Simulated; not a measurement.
## Geometry relaxation, with input and output: Ga₂₀Al₁₂As₃₂ (part 1 of 2)

Ga₂₀Al₁₂As₃₂ (P1, 64 atoms in the cell), computed with DFT, PBEsol, PAW, plane waves.

The structure was built on a prototype by a generator; it need not be a known phase.

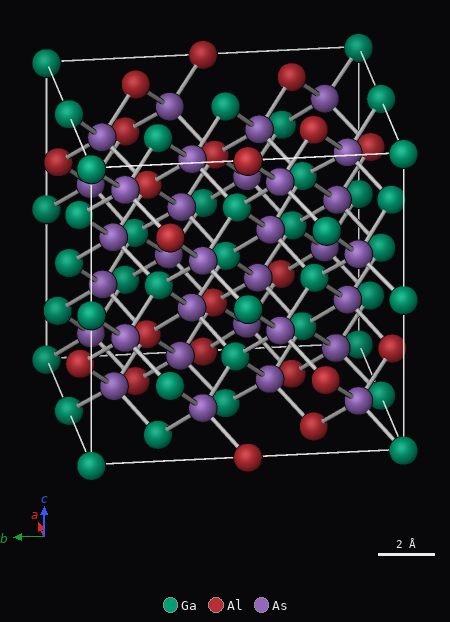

*The starting structure (ball-and-stick view of the cell of the calculation, seen at an oblique angle).*

Key numbers:

| quantity | value |
| --- | --- |
| outcome | converged |
| space group (tolerance 0.01 Å) | P1 (1) |
| electrons treated | 776 |
| free energy | −235198.2228 eV |
| Fermi energy | 7.911 eV |
| pressure | 0.00 GPa |
| largest force (length of the vector) at the end | 0.015 eV/Å |
| final cell | a = 11.331 Å, b = 11.331 Å, c = 11.331 Å, α = 90.00°, β = 90.00°, γ = 90.00° |
| hardware | 1 × NVIDIA GB300, 8 threads of Arm Neoverse-V2, shared host |
| wall time | 6.5 s (CPU time 10 s) |
| peak memory | 2.2 GiB |

Notes:

The k-point mesh may be coarse for a cell of this size, so the results may not be converged.

The input:
```yaml
crystal:
  lattice:
    - [11.330715, 0.000000, 0.000000]
    - [0.000000, 11.330715, 0.000000]
    - [0.000000, 0.000000, 11.330715]
  atoms:
    - { symbol: Ga, position: [0.996946, 0.000671, 0.996385] }
    - { symbol: Ga, position: [0.000109, 0.000142, 0.502695] }
    - { symbol: Ga, position: [0.998102, 0.498145, 0.498599] }
    - { symbol: Ga, position: [0.501896, 0.999706, 0.001365] }
    - { symbol: Ga, position: [0.500515, 0.999597, 0.500159] }
    - { symbol: Ga, position: [0.501369, 0.498362, 0.001751] }
    - { symbol: Ga, position: [0.498457, 0.497639, 0.499415] }
    - { symbol: Ga, position: [0.251414, 0.249790, 0.500965] }
    - { symbol: Ga, position: [0.252526, 0.750407, 0.997021] }
    - { symbol: Ga, position: [0.249189, 0.748092, 0.502434] }
    - { symbol: Ga, position: [0.748744, 0.248445, 0.499861] }
    - { symbol: Ga, position: [0.751622, 0.754739, 0.499334] }
    - { symbol: Ga, position: [0.248663, 0.003267, 0.752332] }
    - { symbol: Ga, position: [0.248659, 0.503495, 0.249685] }
    - { symbol: Ga, position: [0.248228, 0.498309, 0.752035] }
    - { symbol: Ga, position: [0.748717, 0.000134, 0.250382] }
    - { symbol: Ga, position: [0.002150, 0.245803, 0.748216] }
    - { symbol: Ga, position: [0.001226, 0.748130, 0.251441] }
    - { symbol: Ga, position: [0.500377, 0.252657, 0.248950] }
    - { symbol: Ga, position: [0.499738, 0.251757, 0.755216] }
    - { symbol: Al, position: [0.996521, 0.499075, 0.998600] }
    - { symbol: Al, position: [0.248187, 0.252245, 0.001130] }
    - { symbol: Al, position: [0.752740, 0.250232, 0.998249] }
    - { symbol: Al, position: [0.748860, 0.750624, 0.000578] }
    - { symbol: Al, position: [0.250984, 0.000114, 0.249860] }
    - { symbol: Al, position: [0.750954, 0.997820, 0.750225] }
    - { symbol: Al, position: [0.752763, 0.502057, 0.251183] }
    - { symbol: Al, position: [0.749261, 0.497373, 0.750601] }
    - { symbol: Al, position: [0.002876, 0.249053, 0.245036] }
    - { symbol: Al, position: [0.001941, 0.747070, 0.751454] }
    - { symbol: Al, position: [0.500063, 0.751056, 0.247457] }
    - { symbol: Al, position: [0.499381, 0.748462, 0.751503] }
    - { symbol: As, position: [0.124709, 0.126490, 0.124875] }
    - { symbol: As, position: [0.124732, 0.126734, 0.619544] }
    - { symbol: As, position: [0.123165, 0.625254, 0.127114] }
    - { symbol: As, position: [0.121128, 0.625669, 0.624166] }
    - { symbol: As, position: [0.626576, 0.126720, 0.123754] }
    - { symbol: As, position: [0.623396, 0.123397, 0.624440] }
    - { symbol: As, position: [0.623787, 0.625888, 0.124378] }
    - { symbol: As, position: [0.624098, 0.622011, 0.625174] }
    - { symbol: As, position: [0.377308, 0.374715, 0.121266] }
    - { symbol: As, position: [0.372756, 0.373478, 0.626033] }
    - { symbol: As, position: [0.372705, 0.873692, 0.124152] }
    - { symbol: As, position: [0.374133, 0.875938, 0.625834] }
    - { symbol: As, position: [0.877378, 0.375844, 0.128383] }
    - { symbol: As, position: [0.873273, 0.375671, 0.627104] }
    - { symbol: As, position: [0.875875, 0.875667, 0.122489] }
    - { symbol: As, position: [0.875905, 0.876627, 0.625654] }
    - { symbol: As, position: [0.376690, 0.125614, 0.376240] }
    - { symbol: As, position: [0.373739, 0.125598, 0.873577] }
    - { symbol: As, position: [0.372987, 0.625323, 0.376376] }
    - { symbol: As, position: [0.376074, 0.623491, 0.875362] }
    - { symbol: As, position: [0.875332, 0.126659, 0.373581] }
    - { symbol: As, position: [0.876114, 0.126285, 0.875010] }
    - { symbol: As, position: [0.877187, 0.626329, 0.375003] }
    - { symbol: As, position: [0.874885, 0.623309, 0.874346] }
    - { symbol: As, position: [0.125601, 0.377171, 0.374673] }
    - { symbol: As, position: [0.125491, 0.378421, 0.875712] }
    - { symbol: As, position: [0.125479, 0.873687, 0.375330] }
    - { symbol: As, position: [0.123603, 0.874448, 0.875213] }
    - { symbol: As, position: [0.625263, 0.376816, 0.374151] }
    - { symbol: As, position: [0.625106, 0.372744, 0.874002] }
    - { symbol: As, position: [0.625139, 0.874110, 0.377021] }
    - { symbol: As, position: [0.623731, 0.876550, 0.873526] }
  symmetry: { detect: false }
kpoints:
  mp_grid: { grid: [1, 1, 1], shift: [0.25, 0.25, 0.25] }
hamiltonian:
  xc: pbesol
scf:
  occupations: { method: fermi_dirac, width: 0.01 }
relax:
  f_tol: 0.03
  max_steps: 80
  escape_saddle: false
  adjacent_minimum: "off"
  cell: { fix: [shape] }
output:
  forces: true
  eigenvalues: true
  populations: true
```

The program's output:
```
Pseudopotentials: kind: paw
Functional definition: PBEsol
  exchange = pbesol_x
  correlation = pbesol_c
Crystal: 64 atoms, lattice volume = 1454.695 Å³
Basis set: ecut = 420 eV, 28425 PW (Γ), exchange–correlation on 160×160×160 points (8 copies of the dense FFT grid, shifted against one another)
Bands: 466, of which v1, the nominal top of the filled ones, is band 388 counted from 1 (387 counted from 0)
Symmetry: 1 space group operations
k-points: 1
Non-local potential: Ga, projectors of the file, l = 0: 2, l = 1: 2, l = 2: 3, l = 3: 1
Non-local potential: Al, projectors of the file, l = 0: 2, l = 1: 2, l = 2: 1
Non-local potential: As, projectors of the file, l = 0: 2, l = 1: 2, l = 2: 3, l = 3: 1
PAW form: soft (Blöchl's): semilocal exchange-correlation on the pseudo side does not see the compensation charge
PAW frozen core: Ga, regenerated for the run's functional, and the local potential with it (the file was generated under x = pbe(κ = 0.804, μ = 0.2195149727645171), c = pbe(β = 0.06672455060314922))
PAW frozen core: Al, regenerated for the run's functional, and the local potential with it (the file was generated under x = pbe(κ = 0.804, μ = 0.2195149727645171), c = pbe(β = 0.06672455060314922))
PAW frozen core: As, regenerated for the run's functional, and the local potential with it (the file was generated under x = pbe(κ = 0.804, μ = 0.2195149727645171), c = pbe(β = 0.06672455060314922))
PAW one-centre angular grid: Ga, 590 points (default); XC on 64 Gauss nodes
PAW one-centre angular grid: Al, 110 points (default); XC on 64 Gauss nodes
PAW one-centre angular grid: As, 590 points (default); XC on 64 Gauss nodes
Initial density: superposition of atomic densities (neutral atoms: chi_scale 0, normalization atom), corrected by the library's trained network
Initial wavefunctions: pseudopotential atomic-orbital guess
Functional: x = pbesol(κ = 0.804, μ = 0.12345679012345678), c = pbesol(β = 0.046)
SCF iter   1: F=—  HF=-235197.948514 eV  |F-HF|=—  |Δ(HF+E_count)|=         —  Δρ=3.67e-3  dr2=2.87e-1  ethr=1.77e-3  ⟨swp⟩=6.0  Hψ=1718  notcnv=0  defer=8
preconditioner: auto → Resta (q_TF=auto, 2.457 Å⁻¹)  ε∞=3.6  [insulator: Δε(μ)=1.512 eV  Ē_g=12.936 eV  σ=0.010 eV  W_gap=1.00  n_scr=364 (ndim 8)  ℏωp=20.8 eV  f_vac=0.050  D(μ)=0.00/eV (n_scr^D=0)  ε∞_Penn≈3.6]
SCF iter   2: F=—  HF=-235197.853824 eV  |F-HF|=—  |Δ(HF+E_count)|=   9.47e-2  Δρ=1.96e-3  dr2=7.87e-2  ethr=3.70e-5  ⟨swp⟩=3.0  Hψ=927  notcnv=0  defer=74
SCF iter   3: F=—  HF=-235197.843929 eV  |F-HF|=—  |Δ(HF+E_count)|=   9.90e-3  Δρ=5.41e-4  dr2=7.22e-3  ethr=1.01e-5  ⟨swp⟩=2.0  Hψ=520  notcnv=0  defer=74
SCF iter   4: F=—  HF=-235197.845391 eV  |F-HF|=—  |Δ(HF+E_count)|=   1.46e-3  Δρ=1.81e-4  dr2=7.53e-4  ethr=9.31e-7  ⟨swp⟩=2.0  Hψ=779  notcnv=0  defer=74
SCF iter   5: F=—  HF=-235197.843387 eV  |F-HF|=—  |Δ(HF+E_count)|=   2.00e-3  Δρ=1.09e-4  dr2=1.34e-4  ethr=9.70e-8  ⟨swp⟩=2.0  Hψ=717  notcnv=0  defer=74
SCF iter   6: F=—  HF=-235197.843407 eV  |F-HF|=—  |Δ(HF+E_count)|=   2.05e-5  Δρ=3.04e-5  dr2=1.09e-5  ethr=1.72e-8  ⟨swp⟩=2.0  Hψ=620  notcnv=0  defer=74
SCF iter   7: F=—  HF=-235197.845665 eV  |F-HF|=—  |Δ(HF+E_count)|=   2.26e-3  Δρ=8.71e-6  dr2=1.14e-6  ethr=1.40e-9  ⟨swp⟩=2.0  Hψ=770  notcnv=0  defer=74
SCF iter   8: F=-235197.845667 eV  HF=-235197.845667 eV  |F-HF|=1.37e-9  |Δ(HF+E_count)|=   1.16e-6  Δρ=2.20e-6  dr2=9.07e-8  ethr=1.29e-11  ⟨swp⟩=9.0  Hψ=2570  notcnv=0
SCF 1 converged in 8 iterations: F = -235197.845667 eV  dr2 = 9.07e-8
  greatest PAW one-centre occupation: 0.999 electrons in one spin orbital (limit 2), on the As atom at site 33 (counted from 0), in its partial waves of l = 2
relax step   1: F+E_penalty+E_count = -235197.84566660 eV  Δ(F+E_penalty+E_count) = +0.000e0 eV  max|allowed force component| = 7.024e-1 eV/Å  Δτ_max = 0.0000 Å  P = +0.089 GPa  Ω = 1454.695 Å³  fix = [alpha, beta, gamma, b/a, c/a]  reactions: b/a -0.002, c/a -0.015 GPa; alpha +0.634, beta +0.886, gamma +0.635 GPa/rad  (8 SCF iters, dr2 threshold 1.00e-7 eV, accepted)
Crystal: 64 atoms, lattice volume = 1453.043 Å³
Initial density: handed on by an earlier stage of this run
Initial wavefunctions: those handed on with the density
iter 1 solved again at ethr=1.11e-5 eV; its pass at ethr=3.10e-3 eV (dr2=8.58e-2 eV) is discarded
SCF iter   1: F=—  HF=-235198.216889 eV  |F-HF|=—  |Δ(HF+E_count)|=         —  Δρ=3.30e-3  dr2=8.88e-2  ethr=1.11e-5  ⟨swp⟩=4.0  Hψ=1854  notcnv=0
preconditioner: auto → Resta (q_TF=auto, 2.457 Å⁻¹)  ε∞=3.6  [insulator: Δε(μ)=1.566 eV  Ē_g=12.962 eV  σ=0.010 eV  W_gap=1.00  n_scr=364 (ndim 8)  ℏωp=20.8 eV  f_vac=0.035  D(μ)=0.00/eV (n_scr^D=0)  ε∞_Penn≈3.6]
SCF iter   2: F=—  HF=-235198.201631 eV  |F-HF|=—  |Δ(HF+E_count)|=   1.53e-2  Δρ=1.71e-3  dr2=2.30e-2  ethr=1.11e-5  ⟨swp⟩=7.0  Hψ=566  notcnv=0  defer=1
SCF iter   3: F=—  HF=-235198.199222 eV  |F-HF|=—  |Δ(HF+E_count)|=   2.41e-3  Δρ=2.26e-4  dr2=1.02e-3  ethr=2.97e-6  ⟨swp⟩=7.0  Hψ=793  notcnv=0
SCF iter   4: F=—  HF=-235198.199034 eV  |F-HF|=—  |Δ(HF+E_count)|=   1.88e-4  Δρ=1.03e-4  dr2=1.86e-4  ethr=1.32e-7  ⟨swp⟩=2.0  Hψ=854  notcnv=0
SCF iter   5: F=—  HF=-235198.198962 eV  |F-HF|=—  |Δ(HF+E_count)|=   7.17e-5  Δρ=3.11e-5  dr2=2.88e-5  ethr=2.40e-8  ⟨swp⟩=2.0  Hψ=854  notcnv=0
SCF iter   6: F=-235198.198961 eV  HF=-235198.198962 eV  |F-HF|=4.74e-7  |Δ(HF+E_count)|=   5.49e-8  Δρ=1.27e-5  dr2=3.88e-6  ethr=8.25e-10  ⟨swp⟩=7.0  Hψ=2117  notcnv=0
SCF 2 converged in 6 iterations: F = -235198.198961 eV  dr2 = 3.88e-6
relax step   2: F+E_penalty+E_count = -235198.19896132 eV  Δ(F+E_penalty+E_count) = -3.533e-1 eV  max|allowed force component| = 1.435e-1 eV/Å  Δτ_max = 0.0729 Å  P = +0.091 GPa  Ω = 1453.043 Å³  energy of the carried Pulay correction = +3.034e-4 eV  fix = [alpha, beta, gamma, b/a, c/a]  reactions: b/a +0.003, c/a -0.004 GPa; alpha +0.720, beta +0.767, gamma +0.710 GPa/rad  (6 SCF iters, dr2 thres
Crystal: 64 atoms, lattice volume = 1454.813 Å³
iter 1 solved again at ethr=1.94e-6 eV; its pass at ethr=3.10e-3 eV (dr2=1.51e-2 eV) is discarded
SCF iter   1: F=—  HF=-235198.224070 eV  |F-HF|=—  |Δ(HF+E_count)|=         —  Δρ=1.67e-3  dr2=1.55e-2  ethr=1.94e-6  ⟨swp⟩=7.0  Hψ=1690  notcnv=0  defer=1
preconditioner: auto → Resta (q_TF=auto, 2.457 Å⁻¹)  ε∞=3.6  [insulator: Δε(μ)=1.567 eV  Ē_g=12.955 eV  σ=0.010 eV  W_gap=1.00  n_scr=364 (ndim 8)  ℏωp=20.8 eV  f_vac=0.036  D(μ)=0.00/eV (n_scr^D=0)  ε∞_Penn≈3.6]
SCF iter   2: F=—  HF=-235198.222092 eV  |F-HF|=—  |Δ(HF+E_count)|=   1.98e-3  Δρ=8.26e-4  dr2=3.51e-3  ethr=1.94e-6  ⟨swp⟩=4.0  Hψ=773  notcnv=0
SCF iter   3: F=—  HF=-235198.220607 eV  |F-HF|=—  |Δ(HF+E_count)|=   1.48e-3  Δρ=8.97e-5  dr2=1.12e-4  ethr=4.52e-7  ⟨swp⟩=3.0  Hψ=776  notcnv=0
SCF iter   4: F=—  HF=-235198.222769 eV  |F-HF|=—  |Δ(HF+E_count)|=   2.16e-3  Δρ=3.55e-5  dr2=2.62e-5  ethr=1.44e-8  ⟨swp⟩=2.0  Hψ=853  notcnv=0
SCF iter   5: F=—  HF=-235198.222756 eV  |F-HF|=—  |Δ(HF+E_count)|=   1.31e-5  Δρ=1.22e-5  dr2=1.85e-6  ethr=3.38e-9  ⟨swp⟩=2.0  Hψ=853  notcnv=0
SCF iter   6: F=-235198.222755 eV  HF=-235198.222755 eV  |F-HF|=4.04e-8  |Δ(HF+E_count)|=   5.00e-7  Δρ=3.98e-6  dr2=3.20e-7  ethr=1.66e-10  ⟨swp⟩=8.0  Hψ=1775  notcnv=0
SCF 3 converged in 6 iterations: F = -235198.222755 eV  dr2 = 3.20e-7
relax step   3: F+E_penalty+E_count = -235198.22275542 eV  Δ(F+E_penalty+E_count) = -2.379e-2 eV  max|allowed force component| = 1.474e-2 eV/Å  Δτ_max = 0.0305 Å  P = +0.005 GPa  Ω = 1454.813 Å³  energy of the carried Pulay correction = -2.175e-5 eV  fix = [alpha, beta, gamma, b/a, c/a]  reactions: b/a +0.003, c/a -0.003 GPa; alpha +0.731, beta +0.727, gamma +0.730 GPa/rad  (6 SCF iters, dr2 thres
Initial wavefunctions: pseudopotential atomic-orbital guess (no wavefunctions were taken with the density)
iter 1 solved again at ethr=6.82e-8 eV; its pass at ethr=3.10e-3 eV (dr2=5.29e-4 eV) is discarded
SCF iter   1: F=—  HF=-235198.220452 eV  |F-HF|=—  |Δ(HF+E_count)|=         —  Δρ=4.39e-5  dr2=8.92e-7  ethr=6.82e-8  ⟨swp⟩=5.0  Hψ=3060  notcnv=0
SCF iter   2: F=—  HF=-235198.222700 eV  |F-HF|=—  |Δ(HF+E_count)|=   2.25e-3  Δρ=2.22e-5  dr2=2.70e-7  ethr=1.15e-10  ⟨swp⟩=2.0  Hψ=854  notcnv=0
SCF iter   3: F=—  HF=-235198.222754 eV  |F-HF|=—  |Δ(HF+E_count)|=   5.48e-5  Δρ=2.55e-6  dr2=3.88e-8  ethr=3.48e-11  ⟨swp⟩=2.0  Hψ=747  notcnv=0
SCF iter   4: F=—  HF=-235198.222755 eV  |F-HF|=—  |Δ(HF+E_count)|=   3.94e-7  Δρ=1.07e-6  dr2=5.66e-9  ethr=5.00e-12  ⟨swp⟩=2.0  Hψ=854  notcnv=0
SCF iter   5: F=—  HF=-235198.222755 eV  |F-HF|=—  |Δ(HF+E_count)|=   1.01e-7  Δρ=3.30e-7  dr2=1.34e-9  ethr=1.00e-12  ⟨swp⟩=2.0  Hψ=854  notcnv=0
SCF iter   6: F=-235198.222755 eV  HF=-235198.222755 eV  |F-HF|=5.82e-11  |Δ(HF+E_count)|=   7.89e-9  Δρ=7.84e-8  dr2=9.96e-11  ethr=1.00e-12  ⟨swp⟩=4.0  Hψ=1633  notcnv=0
SCF 4 converged in 6 iterations: F = -235198.222755 eV  dr2 = 9.96e-11
relax step   4: F+E_penalty+E_count = -235198.22275499 eV  Δ(F+E_penalty+E_count) = +4.335e-7 eV  max|allowed force component| = 1.477e-2 eV/Å  Δτ_max = 0.0000 Å  P = +0.004 GPa  Ω = 1454.813 Å³  fix = [alpha, beta, gamma, b/a, c/a]  reactions: b/a +0.003, c/a -0.003 GPa; alpha +0.731, beta +0.727, gamma +0.730 GPa/rad  stress off target by 4.48e-3 GPa on what of the cell is left free  SCF on the
```

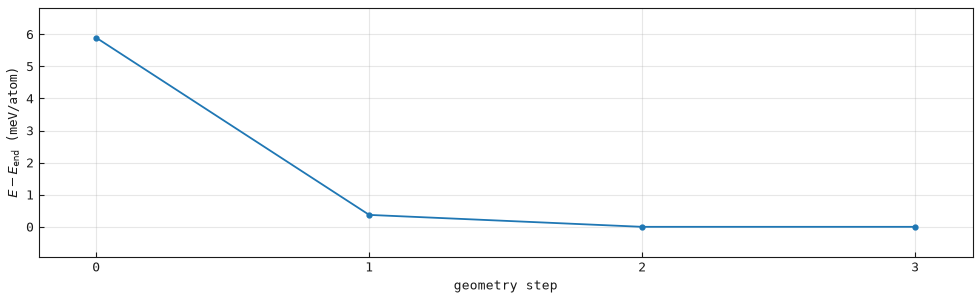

*Progress of the relaxation, step by step (the first geometry is step 0 here and step 1 in the log).*

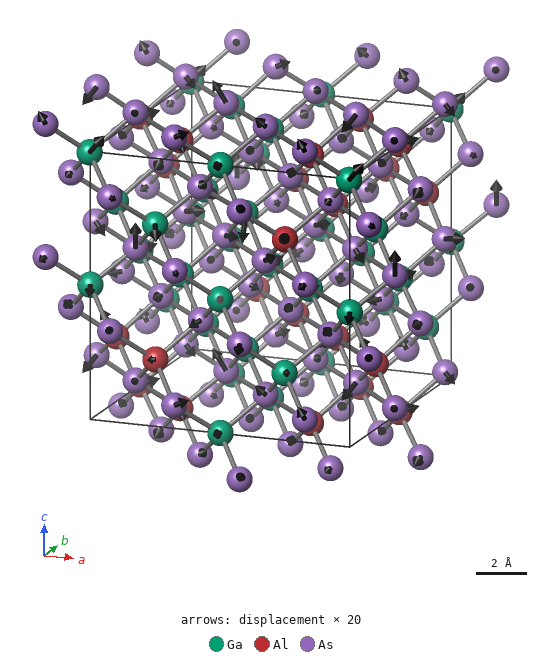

*The starting structure with the displacements as black arrows, magnified 20 times (ball-and-stick view of the cell of the calculation, with bonded neighbours outside it, seen slightly off an axis).*

The energy falls by 5.9 meV per atom in 3 geometry steps. The largest force component goes from 0.7 to 0.015 eV/Å. The pressure goes from 0.09 to 0.00 GPa. The atom that moves furthest is Al29 (0.066 Å). By element the largest moves are Al 0.066 Å, Ga 0.062 Å, As 0.062 Å. The lattice vectors keep their values. Among the contacts that change: Ga12–As40 2.526 → 2.456 Å, Ga14–As41 2.524 → 2.457 Å, Al29–As33 2.385 → 2.452 Å, Ga20–As62 2.389 → 2.452 Å. Among the angles that change: Ga13–As34–Ga17 105.8° → 109.4°, Ga2–As34–Ga8 112.8° → 109.8°, Al21–As45–Al23 106.5° → 109.4°. The space group stays P1 (No. 1). (Atoms are counted from 1 in the order of the input.)
